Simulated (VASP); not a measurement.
Run report: ZnSnN$_{2}$, band-structure calculation (part 2 of 2)

ZnSnN$_{2}$ (C2/m, 4 atoms in the cell); DFT, PBE, plane waves, PAW (VASP 6.6.1); cutoff 520 eV, 10×10×10 k-mesh, Fermi–Dirac smearing of 0.02 eV. The structure was built on a prototype by a generator; it need not be a known phase. The geometry comes from this level: r2SCAN (a point of a series of strains). It belongs to a series of runs on one base structure; here: uniaxial_x strain -5.0%.

Geometry of the input (Å; fractional positions):
```
1.5045  0.9143  5.1498
-1.5045  0.9143  5.1498
0.0000  -1.8287  5.1498
Zn 1.0000  -0.0000  -0.0000
Sn 0.5000  0.5000  0.5000
N  0.2517  0.2517  0.2380
N  0.7483  0.7483  0.7620
```

Parts of OUTCAR, continued:
```
   0.30000000 -0.00000000  0.40000000       0.004
   0.40000000  0.00000000  0.40000000       0.004
   0.50000000  0.00000000  0.40000000       0.004
  -0.40000000  0.00000000  0.40000000       0.004
  -0.30000000 -0.00000000  0.40000000       0.004
  -0.20000000  0.00000000  0.40000000       0.004
  -0.10000000  0.00000000  0.40000000       0.004
   0.10000000  0.10000000  0.40000000       0.002
   0.20000000  0.10000000  0.40000000       0.004
   0.30000000  0.10000000  0.40000000       0.004
   0.40000000  0.10000000  0.40000000       0.004
   0.50000000  0.10000000  0.40000000       0.004
  -0.40000000  0.10000000  0.40000000       0.004
  -0.30000000  0.10000000  0.40000000       0.004
  -0.20000000  0.10000000  0.40000000       0.004
  -0.10000000  0.10000000  0.40000000       0.004
   0.20000000  0.20000000  0.40000000       0.002
   0.30000000  0.20000000  0.40000000       0.004
   0.40000000  0.20000000  0.40000000       0.004
   0.50000000  0.20000000  0.40000000       0.004
  -0.40000000  0.20000000  0.40000000       0.004
  -0.30000000  0.20000000  0.40000000       0.004
  -0.20000000  0.20000000  0.40000000       0.004
  -0.10000000  0.20000000  0.40000000       0.004
   0.30000000  0.30000000  0.40000000       0.002
   0.40000000  0.30000000  0.40000000       0.004
   0.50000000  0.30000000  0.40000000       0.004
  -0.40000000  0.30000000  0.40000000       0.004
  -0.30000000  0.30000000  0.40000000       0.004
  -0.20000000  0.30000000  0.40000000       0.004
  -0.10000000  0.30000000  0.40000000       0.004
   0.40000000  0.40000000  0.40000000       0.002
   0.50000000  0.40000000  0.40000000       0.004
  -0.40000000  0.40000000  0.40000000       0.004
  -0.30000000  0.40000000  0.40000000       0.004
  -0.20000000  0.40000000  0.40000000       0.004
  -0.10000000  0.40000000  0.40000000       0.004
   0.50000000  0.50000000  0.40000000       0.002
  -0.40000000  0.50000000  0.40000000       0.004
  -0.30000000  0.50000000  0.40000000       0.004
  -0.20000000  0.50000000  0.40000000       0.004
  -0.10000000  0.50000000  0.40000000       0.004
  -0.40000000 -0.40000000  0.40000000       0.002
  -0.30000000 -0.40000000  0.40000000       0.004
  -0.20000000 -0.40000000  0.40000000       0.004
  -0.10000000 -0.40000000  0.40000000       0.004
  -0.30000000 -0.30000000  0.40000000       0.002
  -0.20000000 -0.30000000  0.40000000       0.004
  -0.10000000 -0.30000000  0.40000000       0.004
  -0.20000000 -0.20000000  0.40000000       0.002
  -0.10000000 -0.20000000  0.40000000       0.004
  -0.10000000 -0.10000000  0.40000000       0.002
   0.00000000  0.00000000  0.50000000       0.001
   0.10000000 -0.00000000  0.50000000       0.004
   0.20000000 -0.00000000  0.50000000       0.004
   0.30000000 -0.00000000  0.50000000       0.004
   0.40000000  0.00000000  0.50000000       0.004
   0.50000000 -0.00000000  0.50000000       0.002
   0.10000000  0.10000000  0.50000000       0.002
   0.20000000  0.10000000  0.50000000       0.004
   0.30000000  0.10000000  0.50000000       0.004
   0.40000000  0.10000000  0.50000000       0.004
   0.50000000  0.10000000  0.50000000       0.004
  -0.40000000  0.10000000  0.50000000       0.004
  -0.30000000  0.10000000  0.50000000       0.004
  -0.20000000  0.10000000  0.50000000       0.004
  -0.10000000  0.10000000  0.50000000       0.002
   0.20000000  0.20000000  0.50000000       0.002
   0.30000000  0.20000000  0.50000000       0.004
   0.40000000  0.20000000  0.50000000       0.004
   0.50000000  0.20000000  0.50000000       0.004
  -0.40000000  0.20000000  0.50000000       0.004
  -0.30000000  0.20000000  0.50000000       0.004
  -0.20000000  0.20000000  0.50000000       0.002
   0.30000000  0.30000000  0.50000000       0.002
   0.40000000  0.30000000  0.50000000       0.004
   0.50000000  0.30000000  0.50000000       0.004
  -0.40000000  0.30000000  0.50000000       0.004
  -0.30000000  0.30000000  0.50000000       0.002
   0.40000000  0.40000000  0.50000000       0.002
   0.50000000  0.40000000  0.50000000       0.004
  -0.40000000  0.40000000  0.50000000       0.002
   0.50000000  0.50000000  0.50000000       0.001

 E-fermi :   8.8552

 k-point     1 :       0.0000    0.0000    0.0000
  band No.  band energies     occupation
      1     -12.9179      2.00000
      2     -12.8048      2.00000
      3     -12.7901      2.00000
      4     -12.5897      2.00000
      5     -12.5759      2.00000
      6      -8.8802      2.00000
      7      -5.9731      2.00000
      8       0.0788      2.00000
      9       2.2288      2.00000
     10       2.3361      2.00000
     11       2.6464      2.00000
     12       2.6503      2.00000
     13       2.8467      2.00000
     14       6.9145      2.00000
     15       7.3706      2.00000
     16       7.4794      2.00000
     17       8.0578      2.00000
     18       8.3738      2.00000
     19       9.4436      0.00000
     20      12.0383      0.00000
     21      16.9389      0.00000
     22      16.9606      0.00000
     23      17.6462      0.00000
     24      21.6802      0.00000
     25      21.9097      0.00000
     26      22.4405      0.00000

 k-point     2 :       0.1000    0.0000    0.0000
  band No.  band energies     occupation
      1     -12.8875      2.00000
      2     -12.8172      2.00000
      3     -12.7742      2.00000
      4     -12.6255      2.00000
      5     -12.5834      2.00000
      6      -8.7098      2.00000
      7      -5.8249      2.00000
      8       0.2582      2.00000
      9       2.2268      2.00000
     10       2.3085      2.00000
     11       2.6212      2.00000
     12       2.6323      2.00000
     13       2.8570      2.00000
     14       6.3869      2.00000
     15       6.9349      2.00000
     16       7.2251      2.00000
     17       7.5745      2.00000
     18       7.9810      2.00000
     19      10.4574      0.00000
     20      12.7508      0.00000
     21      15.6834      0.00000
     22      17.4807      0.00000
     23      17.9471      0.00000
     24      20.1827      0.00000
     25      21.5040      0.00000
     26      21.9983      0.00000

 k-point     3 :       0.2000    0.0000    0.0000
  band No.  band energies     occupation
      1     -12.9369      2.00000
      2     -12.7657      2.00000
      3     -12.7225      2.00000
      4     -12.6880      2.00000
      5     -12.5956      2.00000
      6      -8.2012      2.00000
      7      -5.4397      2.00000
      8       0.7125      2.00000
      9       2.1516      2.00000
     10       2.3172      2.00000
     11       2.5189      2.00000
     12       2.6259      2.00000
     13       2.9214      2.00000
     14       5.0069      2.00000
     15       5.5569      2.00000
     16       6.8107      2.00000
     17       7.3686      2.00000
     18       7.6090      2.00000
     19      11.9549      0.00000
     20      13.2224      0.00000
     21      15.1532      0.00000
     22      17.4958      0.00000
     23      18.2852      0.00000
     24      18.6287      0.00000
     25      19.5356      0.00000
     26      20.7641      0.00000

 k-point     4 :       0.3000   -0.0000    0.0000
  band No.  band energies     occupation
      1     -13.0691      2.00000
      2     -12.7865      2.00000
      3     -12.6717      2.00000
      4     -12.6238      2.00000
      5     -12.5755      2.00000
      6      -7.3940      2.00000
      7      -4.9791      2.00000
      8       1.0502      2.00000
      9       2.0382      2.00000
     10       2.2660      2.00000
     11       2.4090      2.00000
     12       2.7182      2.00000
     13       3.1902      2.00000
     14       3.4871      2.00000
     15       4.3361      2.00000
     16       6.4417      2.00000
     17       7.0786      2.00000
     18       7.3379      2.00000
     19      12.3403      0.00000
     20      13.0863      0.00000
     21      15.9798      0.00000
     22      16.3298      0.00000
     23      17.7246      0.00000
     24      17.8598      0.00000
     25      18.7984      0.00000
     26      20.5638      0.00000

 k-point     5 :       0.4000    0.0000    0.0000
  band No.  band energies     occupation
      1     -13.1797      2.00000
      2     -12.8373      2.00000
      3     -12.6632      2.00000
      4     -12.5601      2.00000
      5     -12.4947      2.00000
      6      -6.4532      2.00000
      7      -4.6921      2.00000
      8       1.0265      2.00000
      9       1.3563      2.00000
     10       2.0941      2.00000
     11       2.1778      2.00000
     12       2.7134      2.00000
     13       2.8487      2.00000
     14       3.8549      2.00000
     15       4.1846      2.00000
     16       6.1401      2.00000
     17       6.6387      2.00000
     18       6.9144      2.00000
     19      11.7281      0.00000
     20      13.0321      0.00000
     21      15.2146      0.00000
     22      16.2787      0.00000
     23      17.5909      0.00000
     24      17.9674      0.00000
     25      18.7271      0.00000
     26      20.6275      0.00000

 [... the levels of 276 k-points are left out ...]

 k-point   282 :       0.5000    0.5000    0.5000
  band No.  band energies     occupation
      1     -12.9174      2.00000
      2     -12.8033      2.00000
      3     -12.7899      2.00000
      4     -12.5892      2.00000
      5     -12.5753      2.00000
      6      -8.4237      2.00000
      7      -6.9146      2.00000
      8       1.8840      2.00000
      9       2.2023      2.00000
     10       2.3172      2.00000
     11       2.6456      2.00000
     12       2.6456      2.00000
     13       3.0353      2.00000
     14       4.1919      2.00000
     15       7.5066      2.00000
     16       7.6376      2.00000
     17       7.8841      2.00000
     18       7.9257      2.00000
     19      11.8372      0.00000
     20      12.4644      0.00000
     21      16.1323      0.00000
     22      17.9850      0.00000
     23      18.1560      0.00000
     24      18.7682      0.00000
     25      20.4457      0.00000
     26      21.4181      0.00000

  Total        7.8540864      3.7944007      3.3839637      0.0000000     -0.5271101      0.0000000
  in kB      296.0474962    143.0239971    127.5532153      0.0000000    -19.8685919      0.0000000
  external PRESSURE =     188.8749029 kB  Pullay stress =       0.0000000 kB

 POSITION                                       TOTAL-FORCE (eV/Angst)
 -----------------------------------------------------------------------------------
      0.00000      0.00000      0.00000         0.000000     -0.000000      0.000000
      0.00000      0.00000      7.72473         0.000000     -0.000000      0.000000
      0.00000      0.02493      3.81807         0.000000      0.013539      0.207007
      0.00000     -0.02493     11.63138         0.000000     -0.013539     -0.207007
 -----------------------------------------------------------------------------------
    total drift:                               -0.000000      0.000000      0.000000

  FREE ENERGIE OF THE ION-ELECTRON SYSTEM (eV)
  ---------------------------------------------------
  free  energy   TOTEN  =       -20.0630920669 eV

  energy  without entropy=      -20.0630920669  energy(sigma->0) =      -20.06309207
```

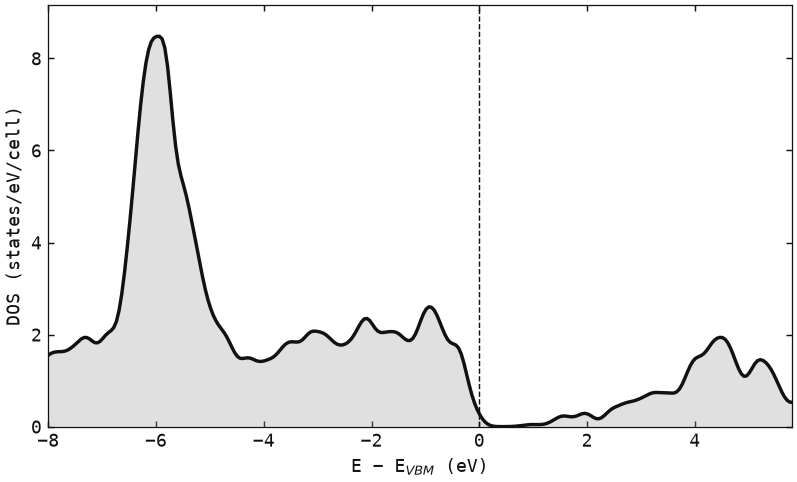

*Density of states (the curve is built from the levels of the k mesh with Gaussians 0.3 eV wide, which also blur the band edges), with energies from the valence-band top.*

There is a gap of 0.80 eV on the k-point mesh. Small ripples come from the finite k-point mesh.

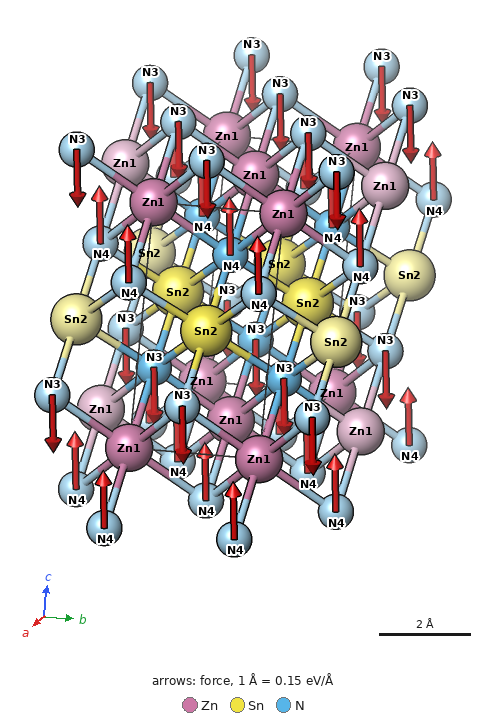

*Forces on the atoms as red arrows (ball-and-stick view of the cell 2 times as large as that of the calculation, set on its symmetry axes, seen slightly off an axis; neighbours outside the cell are drawn fainter; atoms are numbered from 1 in the order of the input).*

The largest act on N3, N4 (0.21 eV/Å). The geometry is not a stationary point of this energy.

The PBE single point behind this (4 atoms in its input) took 11 min (wall time) on one MPI rank of Intel Xeon Platinum 8488C. The command was `mpirun -np 1 vasp_std`. The host was shared, so the time is rough.
